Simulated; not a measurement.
System: rocksalt RbCl, space group Fm-3m (No. 225), 2 atoms in the primitive cell; at the first point, cubic a = 6.698 Å, relaxed at zero pressure beforehand. The cell is squeezed uniformly and kept in this structure, whether or not it stays the stable one. PBE, all-electron LAPW, no spin polarisation, no spin-orbit coupling, 13×13×13 k mesh.

How will the gap change from 0 GPa to 124 GPa?

Answer. The gap first widens from 4.84 eV to 5.76 eV at 12 GPa, then narrows to 1.12 eV at 124 GPa.

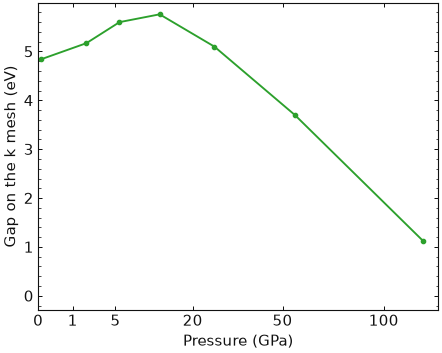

Smallest gap on the k mesh (the pressure axis goes as the square root).

| pressure | gap (eV) | V/V0 |
| --- | --- | --- |
| 0 GPa | 4.84 | 1.00 |
| 2.0 GPa | 5.17 | 0.90 |
| 6 GPa | 5.60 | 0.80 |
| 12 GPa | 5.76 | 0.70 |
| 26 GPa | 5.10 | 0.60 |
| 55 GPa | 3.70 | 0.50 |
| 124 GPa | 1.12 | 0.40 |

LDA, GGA and most meta-GGA functionals understate gaps. A mesh with an odd division misses points of the zone boundary, where band edges can lie.

Run times: 7 timed runs behind this (inputs of 2 atoms) took 14 to 19 s of wall time each (median 16 s), on one thread of Arm Neoverse V1. The hosts were shared, so the times are rough. The program was a development build.
